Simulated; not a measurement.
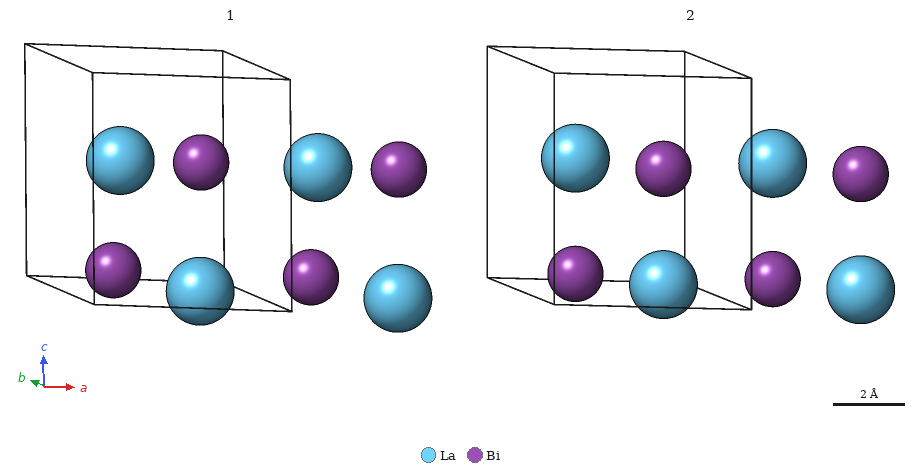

Two geometries of a crystal of LaBi (built on the wurtzite type): one is the relaxed structure, the other was perturbed away from it. A spheres-only model of the cell of the calculation, repeated 2 × 1 × 1 with one cell outlined, seen slightly off an axis.

The calculation used DFT PBE, scalar-relativistic, plane waves, PAW. Set-up: plane-wave cutoff 420 eV; k-point mesh 8 × 8 × 4; occupations gaussian; smearing width 0.05 eV; no spin polarisation.

### Which is the distorted one, and what does the distortion cost?

Structure 1 is the perturbed one. The cell is strained by +1.6 % along [1 −3 −2], +0.1 % along [3 3 −1], −0.7 % roughly along [1 0 1] (volume +1.1 %) and atoms are displaced by up to 0.21 Å (root mean square over those that move 0.18 Å) relative to the cell. No relaxation follows. The energy rises by 112 meV per atom. The pressure goes from 0.0 to 0.9 GPa. The principal stresses (compression positive) are 3.2 GPa roughly along [0 1 −2], 0.9 GPa along [1 −2 −1], −1.4 GPa roughly along [1 1 0]. The largest force is 2 eV/Å, on a Bi atom. The forces mostly point back along the displacements (cosine −0.94). The metal becomes gapped: the gap on the k-mesh opens to 0.65 eV. Near-neighbour distances before and after: Bi–La 3.295 → 2.948 to 3.653 Å, Bi–La 3.266 → 3.042 to 3.434 Å. The space group (tolerance 0.01 Å) goes from P6_3/mmc (No. 194) to P1 (No. 1).

Wall time of the runs with 4 atoms in the input: PBE single point, 37 s; PBE cell relaxation, 2 min. They ran on 2 threads of Arm Neoverse V2. Launch command: `dft run input.yaml --threads 2 --pin off --max-ram 2662MiB --backend cpu --events-out ev --progress --plain --runs-dir out`. This isn't a like-for-like benchmark. The hosts were shared, so the times are rough. The program was a development build.
